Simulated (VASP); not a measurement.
**ZnSnP2: density, localisation and related maps**

```
CELL_PARAMETERS angstrom
-1.91940 -3.34890 0.04260
-3.96420 0.07250 0.04890
-1.88150 -1.05790 -6.34180
ATOMIC_POSITIONS crystal
Zn 0.99570 0.00790 0.98190
Sn 0.51580 0.49450 0.53590
P 0.34760 0.36100 0.89770
P 0.89720 0.87840 0.34930
```

Space group P1; started from the II-IV-V2 ordering on zincblende lattice prototype, which need not be the ambient phase; changed on purpose from its base cell (strained and displaced); not relaxed (largest force 1.9 eV/Å); computed pressure about 7 GPa in this cell.

These are results of DFT, PBE, plane waves, PAW in VASP, not measurements.

In a PAW calculation such maps are meaningful between the atoms, not at the nuclei.

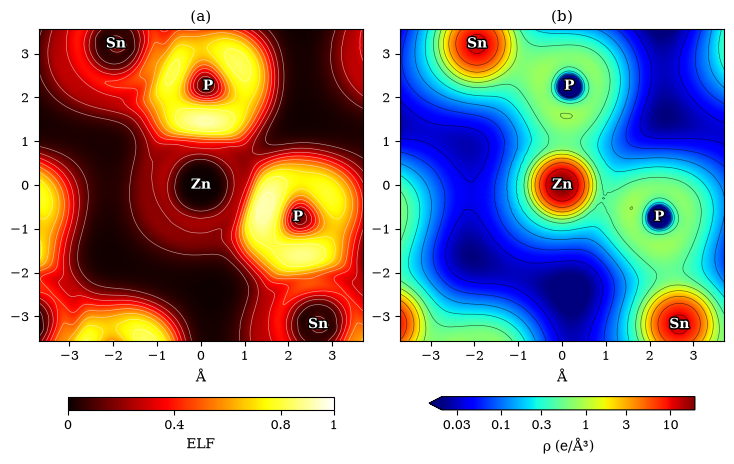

Figure 1. (a) ELF; (b) valence pseudo-density on the (11̄0) plane of the conventional cell.

**Describe what can be read from this map.**

The section cuts through Zn, Sn and P sites.
Zn–P (2.26 Å): ρ at the midpoint is about 0.58 e/Å³; the ELF peaks at about 0.90 in the valence shell of P, 0.8 Å from its nucleus, and is about 0.65 at the midpoint.
Sn–P (2.32 Å): the density is about 0.67 e/Å³ at the midpoint; the ELF peaks at about 0.80 in the valence shell of P, 0.9 Å from its nucleus, and is about 0.65 at the midpoint.
Zn–P (2.34 Å): the density is about 0.5 e/Å³ at the midpoint, with its minimum of 0.45 e/Å³ about 1.0 Å from Zn; the ELF peaks at about 0.90 in the valence shell of P, 0.8 Å from its nucleus, and is about 0.60 at the midpoint.
Sn–P (2.49 Å): ρ at the midpoint is about 0.53 e/Å³; the ELF peaks at about 0.90 in the valence shell of P, 0.9 Å from its nucleus, and is about 0.65 at the midpoint.
Between the atoms the lowest density in this plane is 0.01 e/Å³.

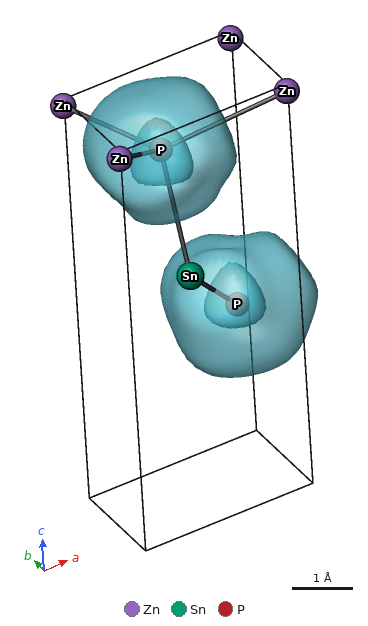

Figure 2. Isosurface of the ELF at 0.65 (cyan), seen slightly off an axis. Core shells and regions of very low density are left out. Sticks mark near contacts.

**Where are the electrons localised?**

The ELF exceeds this value in two regions on P in which the atom's valence shell and bonds are merged, counted in one cell of 4 atoms. Any copies at cell faces, edges or corners count once.

Cost: the PBE single point behind this (4 atoms in its input) took 12 min of wall time on one MPI rank of Intel Xeon Platinum 8488C. Command: `mpirun -np 1 vasp_std`. The host was shared with other jobs.
